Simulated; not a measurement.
**Cl: geometry relaxation (part 2 of 3)**

Continued. System: Cl (Fd-3m, 2 atoms in the cell). Method: DFT, PBE, PAW with the program's earlier generated frozen-core files (soft_1), scalar-relativistic, PAW set soft_1, no spin polarisation; cutoff 420 eV, 14×14×14 k-mesh, Fermi–Dirac smearing of 0.08 eV. The structure was built on a prototype by a generator; it need not be a known phase. It belongs to a series of runs on one base structure; here: cell and atoms relaxed from a first guess.

Geometry of the input (Å; fractional positions):
```
0.0000  2.2323  2.2323
2.2323  0.0000  2.2323
2.2323  2.2323  0.0000
Cl 0.0000  0.0000  0.0000
Cl 0.2500  0.2500  0.2500
```

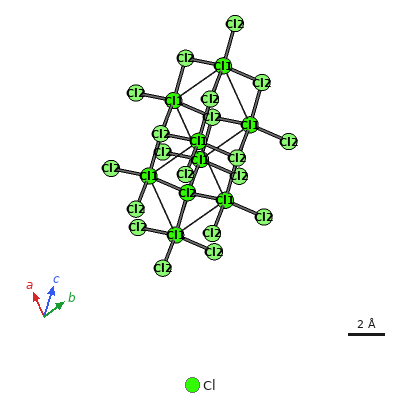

Figure 1. The geometry at step 12 of the log (ball-and-stick view of the cell of the calculation, seen at an oblique angle; neighbours outside the cell are drawn fainter; atoms are numbered from 1 in the order of the input).

## Output, continued
```
SCF iter   1: F=—  HF=-2157.082725 eV  |F-HF|=—  |Δ(HF+E_count)|=         —  Δρ=2.83e-3  dr2=4.45e-3  ethr=3.30e-5  ⟨swp⟩=1.2  Hψ=9733  notcnv=0
preconditioner: auto → LDOS  [metal: Δε(μ)=0.012 eV  Ē_g=12.872 eV  σ=0.080 eV  W_gap=0.04  n_scr=14 (ndim 8)  ℏωp=18.9 eV  f_vac=0.149  D(μ)=3.62/eV (n_scr^D=50)  β→1.0]
SCF iter   2: F=—  HF=-2157.081182 eV  |F-HF|=—  |Δ(HF+E_count)|=   1.54e-3  Δρ=7.04e-4  dr2=1.65e-4  ethr=3.18e-5  ⟨swp⟩=2.1  Hψ=1835  notcnv=0
SCF iter   3: F=—  HF=-2157.081430 eV  |F-HF|=—  |Δ(HF+E_count)|=   2.48e-4  Δρ=1.58e-4  dr2=2.10e-5  ethr=1.18e-6  ⟨swp⟩=2.0  Hψ=1888  notcnv=0
SCF iter   4: F=-2157.081425 eV  HF=-2157.081425 eV  |F-HF|=7.50e-8  |Δ(HF+E_count)|=   4.37e-6  Δρ=1.23e-5  dr2=2.99e-8  ethr=1.43e-9  ⟨swp⟩=7.7  Hψ=8262  notcnv=0
SCF 8 converged in 4 iterations: F = -2157.081425 eV  dr2 = 2.99e-8
  greatest PAW one-centre occupation: 0.926 electrons in one spin orbital (limit 2), on the Cl atom at site 1 (counted from 0), in its partial waves of l = 0
relax step   8: F+E_penalty+E_count = -2157.08142532 eV  Δ(F+E_penalty+E_count) = -3.123e-1 eV  max|allowed force component| = 3.715e-17 eV/Å  Δτ_max = 0.0000 Å  P = +5.421 GPa  Ω = 54.279 Å³  energy of the carried Pulay correction = -1.014e-2 eV  (4 SCF iters, dr2 threshold 2.00e-7 eV, accepted)
Crystal: 2 atoms, lattice volume = 60.554 Å³
Basis set: ecut = 420 eV, 1243 PW (Γ), exchange–correlation on 48×48×48 points (8 copies of the dense FFT grid, shifted against one another)
iter 1 solved again at ethr=2.62e-5 eV; its pass at ethr=3.10e-3 eV (dr2=3.67e-3 eV) is discarded
SCF iter   1: F=—  HF=-2157.190352 eV  |F-HF|=—  |Δ(HF+E_count)|=         —  Δρ=2.44e-3  dr2=3.59e-3  ethr=2.62e-5  ⟨swp⟩=1.8  Hψ=9777  notcnv=0
preconditioner: auto → LDOS  [metal: Δε(μ)=0.003 eV  Ē_g=12.654 eV  σ=0.080 eV  W_gap=0.01  n_scr=14 (ndim 8)  ℏωp=17.9 eV  f_vac=0.194  D(μ)=4.33/eV (n_scr^D=58)  β→1.0]
SCF iter   2: F=—  HF=-2157.189118 eV  |F-HF|=—  |Δ(HF+E_count)|=   1.23e-3  Δρ=6.14e-4  dr2=1.59e-4  ethr=2.56e-5  ⟨swp⟩=2.1  Hψ=1842  notcnv=0
SCF iter   3: F=—  HF=-2157.189170 eV  |F-HF|=—  |Δ(HF+E_count)|=   5.26e-5  Δρ=1.53e-4  dr2=2.19e-5  ethr=1.14e-6  ⟨swp⟩=1.2  Hψ=1195  notcnv=0
SCF iter   4: F=-2157.189166 eV  HF=-2157.189166 eV  |F-HF|=3.59e-8  |Δ(HF+E_count)|=   4.70e-6  Δρ=1.21e-5  dr2=4.69e-8  ethr=1.43e-9  ⟨swp⟩=7.3  Hψ=8235  notcnv=0
SCF 9 converged in 4 iterations: F = -2157.189166 eV  dr2 = 4.69e-8
  greatest PAW one-centre occupation: 0.922 electrons in one spin orbital (limit 2), on the Cl atom at site 1 (counted from 0), in its partial waves of l = 0
relax step   9: F+E_penalty+E_count = -2157.18916560 eV  Δ(F+E_penalty+E_count) = -1.077e-1 eV  max|allowed force component| = 1.735e-17 eV/Å  Δτ_max = 0.0000 Å  P = +0.451 GPa  Ω = 60.554 Å³  energy of the carried Pulay correction = -1.125e-2 eV  (4 SCF iters, dr2 threshold 2.00e-7 eV, accepted)
Crystal: 2 atoms, lattice volume = 61.268 Å³
iter 1 solved again at ethr=9.23e-8 eV; its pass at ethr=3.10e-3 eV (dr2=1.29e-5 eV) is discarded
SCF iter   1: F=—  HF=-2157.190109 eV  |F-HF|=—  |Δ(HF+E_count)|=         —  Δρ=2.58e-4  dr2=3.66e-5  ethr=9.23e-8  ⟨swp⟩=3.4  Hψ=9639  notcnv=0
eigensolver tolerance schedule calibrated: the retry pair's looser diagonalisation under-reported the residual by θ = 0.65 (0.14/decade); ethr = c·dr2/N_el runs at the constant in force after the calibration composes with the one it found (an armed cap, an earlier calibration), c = 4.9e-2
preconditioner: auto → LDOS  [metal: Δε(μ)=0.003 eV  Ē_g=12.652 eV  σ=0.080 eV  W_gap=0.01  n_scr=14 (ndim 8)  ℏωp=17.8 eV  f_vac=0.182  D(μ)=4.42/eV (n_scr^D=58)  β→1.0]
SCF iter   2: F=—  HF=-2157.190028 eV  |F-HF|=—  |Δ(HF+E_count)|=   8.18e-5  Δρ=6.27e-5  dr2=1.54e-6  ethr=9.23e-8  ⟨swp⟩=2.0  Hψ=1916  notcnv=0
SCF iter   3: F=—  HF=-2157.190029 eV  |F-HF|=—  |Δ(HF+E_count)|=   1.09e-6  Δρ=1.58e-5  dr2=2.37e-7  ethr=6.99e-10  ⟨swp⟩=8.0  Hψ=6814  notcnv=0
SCF iter   4: F=-2157.190029 eV  HF=-2157.190029 eV  |F-HF|=2.73e-10  |Δ(HF+E_count)|=   5.40e-8  Δρ=9.32e-7  dr2=3.64e-10  ethr=6.99e-10  ⟨swp⟩=8.0  Hψ=6745  notcnv=0
SCF 10 converged in 4 iterations: F = -2157.190029 eV  dr2 = 3.64e-10
relax step  10: F+E_penalty+E_count = -2157.19002857 eV  Δ(F+E_penalty+E_count) = -8.630e-4 eV  max|allowed force component| = 1.735e-17 eV/Å  Δτ_max = 0.0000 Å  P = -0.008 GPa  Ω = 61.268 Å³  energy of the carried Pulay correction = -1.136e-2 eV  (4 SCF iters, dr2 threshold 2.00e-7 eV, accepted)
Basis set: ecut = 420 eV, 1243 PW (Γ), exchange–correlation on 60×60×60 points (8 copies of the dense FFT grid, shifted against one another)
Initial wavefunctions: pseudopotential atomic-orbital guess (no wavefunctions were taken with the density)
iter 1 solved again at ethr=1.15e-5 eV; its pass at ethr=3.10e-3 eV (dr2=1.60e-3 eV) is discarded
SCF iter   1: F=—  HF=-2157.329775 eV  |F-HF|=—  |Δ(HF+E_count)|=         —  Δρ=3.22e-3  dr2=1.55e-3  ethr=1.15e-5  ⟨swp⟩=2.2  Hψ=12014  notcnv=0
preconditioner: auto → LDOS  [metal: Δε(μ)=0.004 eV  Ē_g=12.593 eV  σ=0.080 eV  W_gap=0.01  n_scr=14 (ndim 8)  ℏωp=17.8 eV  f_vac=0.178  D(μ)=4.42/eV (n_scr^D=58)  β→1.0]
SCF iter   2: F=—  HF=-2157.332772 eV  |F-HF|=—  |Δ(HF+E_count)|=   3.00e-3  Δρ=4.45e-4  dr2=7.97e-5  ethr=1.10e-5  ⟨swp⟩=2.0  Hψ=2230  notcnv=0
SCF iter   3: F=—  HF=-2157.332766 eV  |F-HF|=—  |Δ(HF+E_count)|=   6.32e-6  Δρ=5.01e-5  dr2=4.64e-7  ethr=5.69e-7  ⟨swp⟩=2.1  Hψ=1825  notcnv=0
SCF iter   4: F=—  HF=-2157.332768 eV  |F-HF|=—  |Δ(HF+E_count)|=   2.15e-6  Δρ=5.27e-6  dr2=1.19e-8  ethr=3.32e-9  ⟨swp⟩=2.4  Hψ=1994  notcnv=0
SCF iter   5: F=—  HF=-2157.332768 eV  |F-HF|=—  |Δ(HF+E_count)|=   1.73e-8  Δρ=9.33e-7  dr2=7.17e-10  ethr=8.49e-11  ⟨swp⟩=2.4  Hψ=1983  notcnv=0
SCF iter   6: F=-2157.332768 eV  HF=-2157.332768 eV  |F-HF|=7.28e-12  |Δ(HF+E_count)|=  5.68e-11  Δρ=9.94e-8  dr2=4.10e-12  ethr=1.00e-12  ⟨swp⟩=6.0  Hψ=7062  notcnv=0
SCF 11 converged in 6 iterations: F = -2157.332768 eV  dr2 = 4.10e-12
  greatest PAW one-centre occupation: 0.927 electrons in one spin orbital (limit 2), on the Cl atom at site 1 (counted from 0), in its partial waves of l = 0
relax step  11: F+E_penalty+E_count = -2157.33276770 eV  Δ(F+E_penalty+E_count) = -1.427e-1 eV  max|allowed force component| = 1.677e-17 eV/Å  Δτ_max = 0.0000 Å  P = +2.273 GPa  Ω = 61.268 Å³  stress off target by 2.27e0 GPa  SCF on the basis re-selected at this cell (its energy is not comparable with the rows above)  (6 SCF iters)
basis re-selected at this cell: Δ(F+E_penalty+E_count) = -1.427e-1 eV, ΔP = +2.281 GPa vs the last step (what re-selecting the basis moved, of the pressure what is left beyond the Pulay correction that the steps carried, after the strain that the cell walked since its last selection, with what the two solves' SCF thresholds leave and, on support functions, any second-order correction that the steps lacked; it is no measure of the basis error at this ecutwfc). The dense FFT grid was sized anew with the basis: this SCF ran on 30×30×30 points, the steps before it on 24×24×24, so part of this shift can come from that change (see relax.cell in the input reference). This SCF's stress stands 2.27e0 GPa from its target on what of the cell is left free (relax.cell.stress_tol is 5.00e-2 GPa) and its largest allowed force component is 1.68e-17 eV/Å (relax.f_tol is 5.00e-3 eV/Å): not within both, so this SCF does not close the relaxation
Crystal: 2 atoms, lattice volume = 64.998 Å³
iter 1 solved again at ethr=5.02e-6 eV; its pass at ethr=3.10e-3 eV (dr2=7.03e-4 eV) is discarded
SCF iter   1: F=—  HF=-2157.367958 eV  |F-HF|=—  |Δ(HF+E_count)|=         —  Δρ=8.11e-4  dr2=5.16e-4  ethr=5.02e-6  ⟨swp⟩=2.3  Hψ=10516  notcnv=0
preconditioner: auto → LDOS  [metal: Δε(μ)=0.009 eV  Ē_g=12.441 eV  σ=0.080 eV  W_gap=0.03  n_scr=14 (ndim 8)  ℏωp=17.2 eV  f_vac=0.201  D(μ)=4.85/eV (n_scr^D=58)  β→1.0]
SCF iter   2: F=—  HF=-2157.367756 eV  |F-HF|=—  |Δ(HF+E_count)|=   2.03e-4  Δρ=2.19e-4  dr2=3.10e-5  ethr=3.69e-6  ⟨swp⟩=2.3  Hψ=1865  notcnv=0
SCF iter   3: F=—  HF=-2157.367769 eV  |F-HF|=—  |Δ(HF+E_count)|=   1.38e-5  Δρ=5.13e-5  dr2=2.67e-6  ethr=2.21e-7  ⟨swp⟩=2.0  Hψ=1882  notcnv=0
SCF iter   4: F=-2157.367769 eV  HF=-2157.367769 eV  |F-HF|=9.52e-9  |Δ(HF+E_count)|=   4.36e-7  Δρ=4.12e-6  dr2=4.59e-9  ethr=1.43e-9  ⟨swp⟩=8.1  Hψ=8670  notcnv=0
SCF 12 converged in 4 iterations: F = -2157.367769 eV  dr2 = 4.59e-9
  greatest PAW one-centre occupation: 0.925 electrons in one spin orbital (limit 2), on the Cl atom at site 1 (counted from 0), in its partial waves of l = 0
relax step  12: F+E_penalty+E_count = -2157.36776900 eV  Δ(F+E_penalty+E_count) = -3.500e-2 eV  max|allowed force component| = 9.830e-18 eV/Å  Δτ_max = 0.0000 Å  P = +0.821 GPa  Ω = 64.998 Å³  energy of the carried Pulay correction = -1.030e-4 eV  (4 SCF iters, dr2 threshold 2.00e-7 eV, accepted)
Crystal: 2 atoms, lattice volume = 67.627 Å³
Basis set: ecut = 420 eV, 1363 PW (Γ), exchange–correlation on 60×60×60 points (8 copies of the dense FFT grid, shifted against one another)
iter 1 solved again at ethr=1.86e-6 eV; its pass at ethr=3.10e-3 eV (dr2=2.60e-4 eV) is discarded
SCF iter   1: F=—  HF=-2157.374646 eV  |F-HF|=—  |Δ(HF+E_count)|=         —  Δρ=4.63e-4  dr2=1.79e-4  ethr=1.86e-6  ⟨swp⟩=2.0  Hψ=10512  notcnv=0
preconditioner: auto → LDOS  [metal: Δε(μ)=0.009 eV  Ē_g=12.368 eV  σ=0.080 eV  W_gap=0.03  n_scr=14 (ndim 8)  ℏωp=16.9 eV  f_vac=0.210  D(μ)=5.17/eV (n_scr^D=58)  β→1.0]
SCF iter   2: F=—  HF=-2157.374574 eV  |F-HF|=—  |Δ(HF+E_count)|=   7.19e-5  Δρ=1.27e-4  dr2=1.12e-5  ethr=1.28e-6  ⟨swp⟩=2.3  Hψ=1820  notcnv=0
SCF iter   3: F=—  HF=-2157.374579 eV  |F-HF|=—  |Δ(HF+E_count)|=   5.02e-6  Δρ=3.04e-5  dr2=9.93e-7  ethr=7.99e-8  ⟨swp⟩=2.0  Hψ=1844  notcnv=0
SCF iter   4: F=-2157.374579 eV  HF=-2157.374579 eV  |F-HF|=2.41e-9  |Δ(HF+E_count)|=   1.74e-7  Δρ=2.28e-6  dr2=1.51e-9  ethr=1.43e-9  ⟨swp⟩=9.9  Hψ=8406  notcnv=0
SCF 13 converged in 4 iterations: F = -2157.374579 eV  dr2 = 1.51e-9
relax step  13: F+E_penalty+E_count = -2157.37457872 eV  Δ(F+E_penalty+E_count) = -6.810e-3 eV  max|allowed force component| = 1.099e-17 eV/Å  Δτ_max = 0.0000 Å  P = +0.049 GPa  Ω = 67.627 Å³  energy of the carried Pulay correction = -1.915e-4 eV  (4 SCF iters, dr2 threshold 2.00e-7 eV, accepted)
Crystal: 2 atoms, lattice volume = 67.802 Å³
iter 1 solved again at ethr=2.26e-9 eV; its pass at ethr=3.10e-3 eV (dr2=3.17e-7 eV) is discarded
SCF iter   1: F=—  HF=-2157.374603 eV  |F-HF|=—  |Δ(HF+E_count)|=         —  Δρ=2.77e-5  dr2=6.38e-7  ethr=2.26e-9  ⟨swp⟩=3.7  Hψ=10511  notcnv=0
preconditioner: auto → LDOS  [metal: Δε(μ)=0.009 eV  Ē_g=12.369 eV  σ=0.080 eV  W_gap=0.03  n_scr=14 (ndim 8)  ℏωp=16.9 eV  f_vac=0.210  D(μ)=5.20/eV (n_scr^D=58)  β→1.0]
SCF iter   2: F=—  HF=-2157.374601 eV  |F-HF|=—  |Δ(HF+E_count)|=   1.13e-6  Δρ=7.53e-6  dr2=4.28e-8  ethr=2.26e-9  ⟨swp⟩=2.0  Hψ=1898  notcnv=0
SCF iter   3: F=—  HF=-2157.374601 eV  |F-HF|=—  |Δ(HF+E_count)|=   1.51e-8  Δρ=1.86e-6  dr2=3.66e-9  ethr=3.06e-10  ⟨swp⟩=2.0  Hψ=1811  notcnv=0
SCF iter   4: F=-2157.374601 eV  HF=-2157.374601 eV  |F-HF|=3.64e-12  |Δ(HF+E_count)|=  6.75e-10  Δρ=1.66e-7  dr2=9.02e-12  ethr=1.00e-12  ⟨swp⟩=6.0  Hψ=7114  notcnv=0
SCF 14 converged in 4 iterations: F = -2157.374601 eV  dr2 = 9.02e-12
relax step  14: F+E_penalty+E_count = -2157.37460144 eV  Δ(F+E_penalty+E_count) = -2.272e-5 eV  max|allowed force component| = 1.272e-17 eV/Å  Δτ_max = 0.0000 Å  P = +0.004 GPa  Ω = 67.802 Å³  energy of the carried Pulay correction = -1.979e-4 eV  (4 SCF iters, accepted)
Basis set: ecut = 420 eV, 1363 PW (Γ), exchange–correlation on 64×64×64 points (8 copies of the dense FFT grid, shifted against one another)
iter 1 solved again at ethr=5.38e-8 eV; its pass at ethr=3.10e-3 eV (dr2=7.53e-6 eV) is discarded
SCF iter   1: F=—  HF=-2157.374652 eV  |F-HF|=—  |Δ(HF+E_count)|=         —  Δρ=7.27e-5  dr2=1.76e-7  ethr=5.38e-8  ⟨swp⟩=3.9  Hψ=13320  notcnv=0
preconditioner: auto → LDOS  [metal: Δε(μ)=0.009 eV  Ē_g=12.369 eV  σ=0.080 eV  W_gap=0.03  n_scr=14 (ndim 8)  ℏωp=16.9 eV  f_vac=0.216  D(μ)=5.20/eV (n_scr^D=58)  β→1.0]
SCF iter   2: F=—  HF=-2157.374785 eV  |F-HF|=—  |Δ(HF+E_count)|=   1.32e-4  Δρ=1.78e-6  dr2=1.04e-9  ethr=1.26e-9  ⟨swp⟩=2.0  Hψ=1965  notcnv=0
SCF iter   3: F=—  HF=-2157.374785 eV  |F-HF|=—  |Δ(HF+E_count)|=   9.97e-9  Δρ=2.66e-7  dr2=3.80e-11  ethr=1.00e-12  ⟨swp⟩=10.5  Hψ=8859  notcnv=0
SCF iter   4: F=-2157.374785 eV  HF=-2157.374785 eV  |F-HF|=9.09e-13  |Δ(HF+E_count)|=  7.28e-11  Δρ=6.40e-8  dr2=3.98e-12  ethr=1.00e-12  ⟨swp⟩=6.0  Hψ=5318  notcnv=0
SCF 15 converged in 4 iterations: F = -2157.374785 eV  dr2 = 3.98e-12
relax step  15: F+E_penalty+E_count = -2157.37478470 eV  Δ(F+E_penalty+E_count) = -1.833e-4 eV  max|allowed force component| = 9.252e-18 eV/Å  Δτ_max = 0.0000 Å  P = +0.003 GPa  Ω = 67.802 Å³  stress off target by 3.09e-3 GPa  SCF on the basis re-selected at this cell (its energy is not comparable with the rows above)  (4 SCF iters)
```

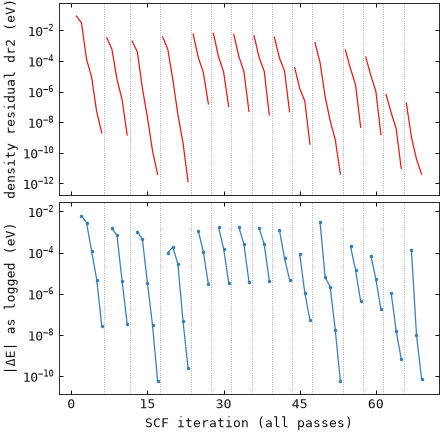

Figure 2. Convergence of the self-consistent field: density residual dr2 and size of the energy change against the SCF iteration. The dotted lines part the SCF passes of the relaxation: geometry steps, rejected trials and re-solves on a re-selected basis. The 15 passes take 4 to 6 iterations each, 69 in all.

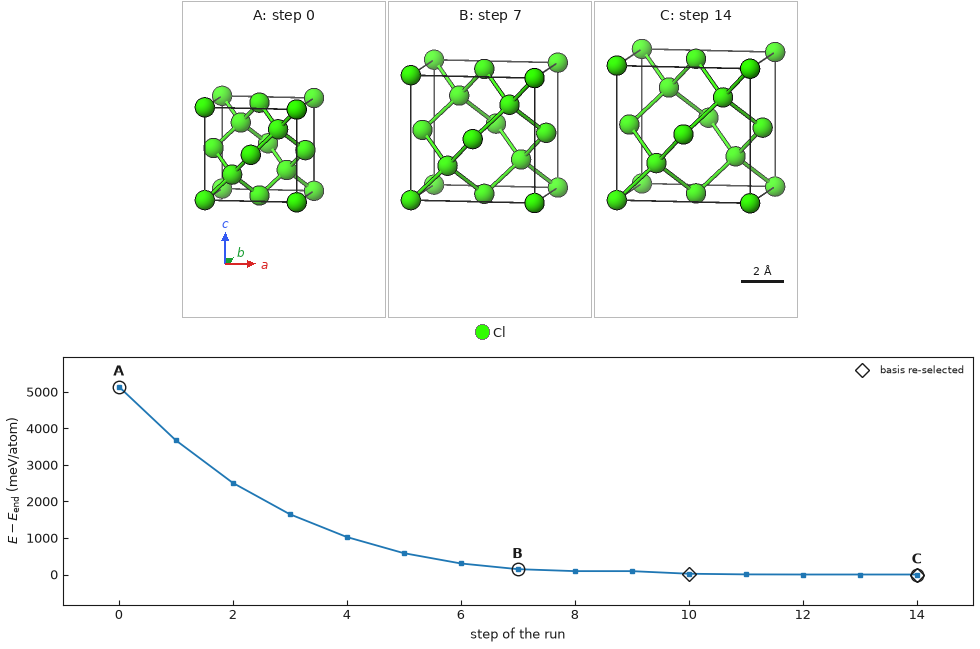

Figure 3. Frames of the relaxation (ball-and-stick view of the cell 4 times as large as that of the calculation, set on its symmetry axes, seen slightly off an axis) above the curves, on which the letters mark them (the first geometry is step 0 here and step 1 in the log).

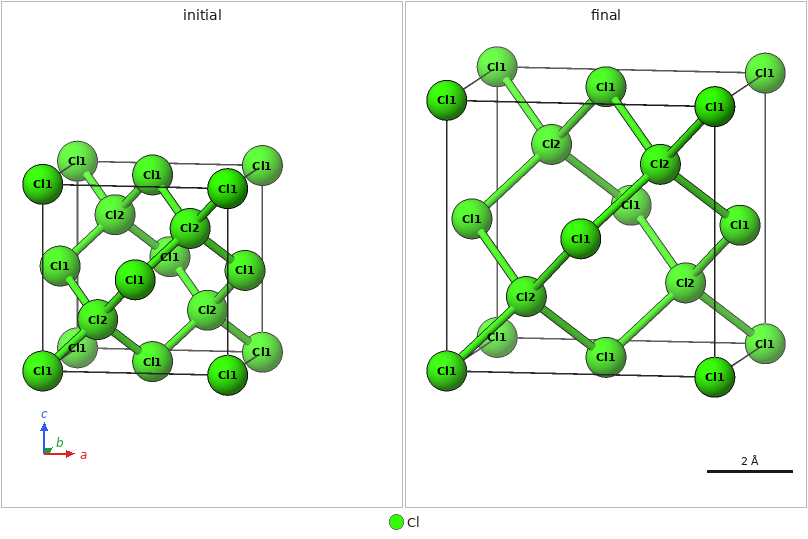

Figure 4. Before (left) and after (right) the relaxation, at one scale (ball-and-stick view of the cell 4 times as large as that of the calculation, set on its symmetry axes, seen slightly off an axis). No atom moves by more than 0.005 Å relative to the cell. The drawn cell changes as follows: a = b = c 4.465 → 6.473 Å (+45.0 %); the volume changes by +204.8 %. Distances before and after: Cl1–Cl2 1.933 → 2.803 Å. Near contacts open: Cl1–Cl2 (1.93 → 2.80 Å). The space group stays Fd-3m (No. 227). Over 12 geometry steps the energy falls by 5146 meV per atom. All forces vanish by symmetry, so only the cell relaxes. The pressure goes from 163.26 to 0.00 GPa. 1 further SCF at an unchanged geometry re-selected the plane-wave basis for the new cell. The energy change given includes the shifts at the re-selections in mid-walk, which come without any move. A last SCF at the same geometry on a re-selected plane-wave basis shifts the energy by −0.1 meV per atom. (Atoms are counted from 1 in the order of the input.)

Cost: the run behind this (2 atoms in its input) needed 17 s of wall time on one thread of Intel Xeon 6975P-C (Granite Rapids), with a peak memory of 0.41 GiB. Launch command: `dft run input.yaml --threads 1 --pin off --max-ram 2048MiB --backend cpu --events-out ev --progress --plain --runs-dir out`. The host was shared, so the time is rough. The program was a development build.
